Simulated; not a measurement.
```
CELL_PARAMETERS angstrom
3.28900 0.00000 0.00000
-1.64450 2.84836 0.00000
0.00000 0.00000 20.00000
ATOMIC_POSITIONS crystal
W 0.33333 0.66667 0.50000
Se 0.66667 0.33333 0.58328
Se 0.66667 0.33333 0.41672
```

Space group P-6m2; a generated structure, not necessarily the stable one.

These are results of an electronic-structure code, DFT PBEsol, scalar-relativistic, plane waves, PAW, not measurements.

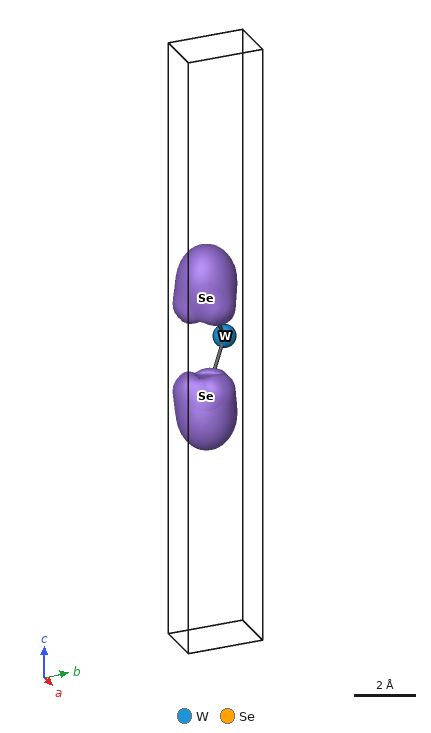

WSe2. Isosurface of the electron localisation function at 0.7 (purple), seen slightly off an axis. Core shells and regions of very low density are left out. Sticks mark near contacts.

**What do the ELF domains correspond to?**

The surface consists of two regions wrapped around Se (the valence shell of each), counted in one cell of 3 atoms. Regions shared between cells count once. Along the contacts the grid gives the following. W–Se (2.53 Å): the ELF is about 0.55 at the midpoint.

**Metal or insulator at this level of theory?**

It is gapped, with a Kohn–Sham gap of 1.6 eV at the computed k-points, an upper bound to the gap of this method.

The PBEsol relaxation behind this (3 atoms in its input) needed 6.5 s of wall time on 8 threads of Arm Neoverse V1, with a peak memory of 0.65 GiB. The command was `dft run input.yaml --threads 8 --pin off --max-ram 24576MiB --backend cpu --events-out ev --progress --plain --runs-dir out`. The host was shared with other jobs. The program was a development build.
